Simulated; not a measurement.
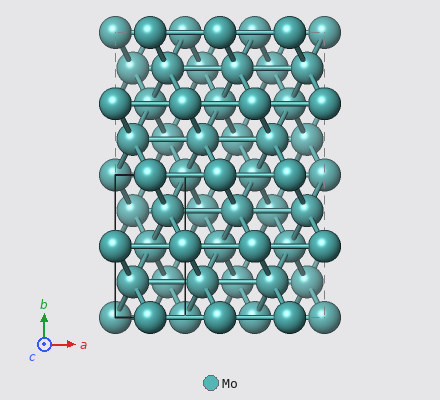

Mo (Fddd, No. 70): the geometry relaxed with the program, DFT, PBEsol, plane waves (420 eV) with PAW, scalar-relativistic; the starting structure was generated, so it need not be a known form of this composition.

```xyz
8
Lattice="2.6249 0.0000 0.0000 0.0000 5.3666 0.0000 0.0000 0.0000 8.8529" Properties=species:S:1:pos:R:3 pbc="T T T"
Mo    0.6562    1.3416    6.6397
Mo    1.3125    0.0000    0.0000
Mo    0.6562    4.0249    2.2132
Mo    1.3125    2.6833    4.4264
Mo    1.9687    1.3416    2.2132
Mo    0.0000    0.0000    4.4264
Mo    1.9687    4.0249    6.6397
Mo    0.0000    2.6833    0.0000
```

What will a projected-potential map along [001] show? Computed as the sum of neutral-atom potentials (tabulated electron scattering factors, B = 0.5 Å²) projected along the beam and smoothed by 0.25 Å; brighter is more positive. The display is stretched by a gamma of 0.7; percentages refer to the linear signal.

The columns repeat on a centred rectangular net of 1.31 × 2.68 Å (plane group c2mm). All columns are alike (Mo). The shortest distance between visible columns is 1.31 Å in projection. Along the beam the structure repeats every 8.85 Å (by the cell; the image doesn't show it).

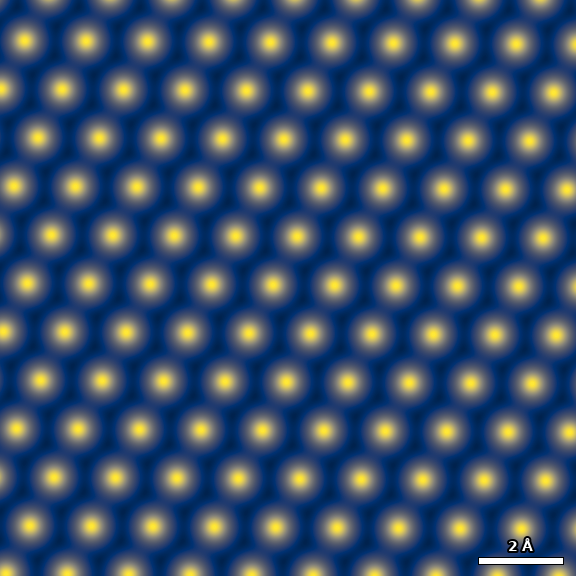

The simulated image.

The PBEsol relaxation behind this (2 atoms in its input) needed 1.9 min of wall time on 2 threads of Intel Xeon Platinum 8259CL (Skylake/Cascade Lake). The host was shared with other jobs. The program was a development build.
